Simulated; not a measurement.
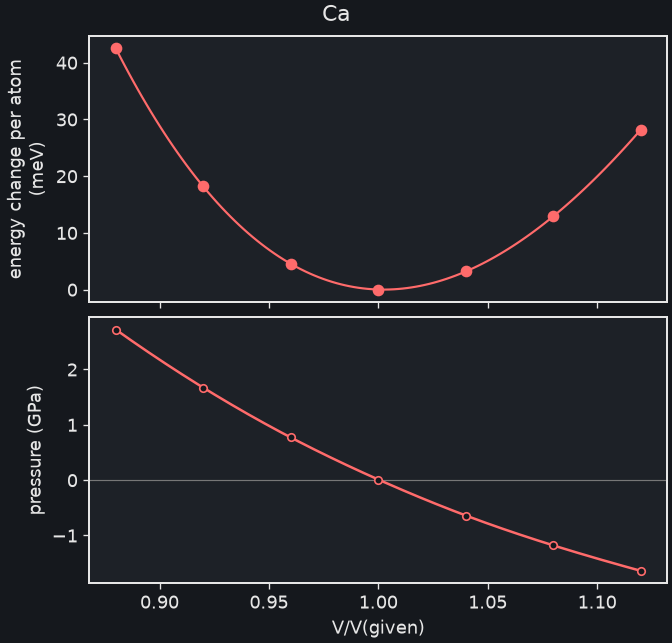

Energy change per atom and pressure against V/V(given) for Ca, space group P6/mmm (No. 191).

V(given) is 43.60 Å³/atom.

A third-order Birch–Murnaghan fit gives V0 = 43.71 Å³/atom, B0 = 17.5 GPa and B′ = 3.1. The energy change per atom is 42.52 meV at V/V(given) 0.88 and 28.20 meV at 1.12; the lowest computed point is at V/V(given) 1.00 (0.00 meV). The pressure falls from 2.72 GPa at V/V(given) 0.88 to −1.64 GPa at 1.12, and changes sign near 1.00.

How it was computed, with an electronic-structure code: plane-wave DFT, scalar-relativistic PAW made under PBE with cores redone for the functional, no dispersion; the given relaxed cell is scaled uniformly, energy at zero smearing counts from the unscaled cell, pressure at the given Fermi-Dirac smearing is positive in compression. Level: r2SCAN, no spin polarisation.

- wave cutoff: 500 eV
- smearing width: 0.1 eV
- k mesh: 7×7×10

Structure:
```yaml
crystal:
  lattice:
    - [6.33439, 0.00000, 0.00000]
    - [-3.16719, 5.48574, 0.00000]
    - [0.00000, 0.00000, 3.76442]
  atoms:
    - { symbol: Ca, position: [0.00000, 0.00000, 0.00000] }
    - { symbol: Ca, position: [0.33333, 0.66667, 0.50000] }
    - { symbol: Ca, position: [0.66667, 0.33333, 0.50000] }
```

Time and hardware: 7 timed runs behind this (r2SCAN equation of state; inputs of 3 atoms) took 20 to 39 s of wall time each (median 26 s), on one thread of Intel Xeon Platinum 8259CL (Skylake/Cascade Lake). Launch command: `dft run input.yaml --threads 1 --pin off --max-ram 3584MiB --backend cpu --events-out ev --progress --plain --runs-dir out`. The hosts were shared, and the program was a development build.
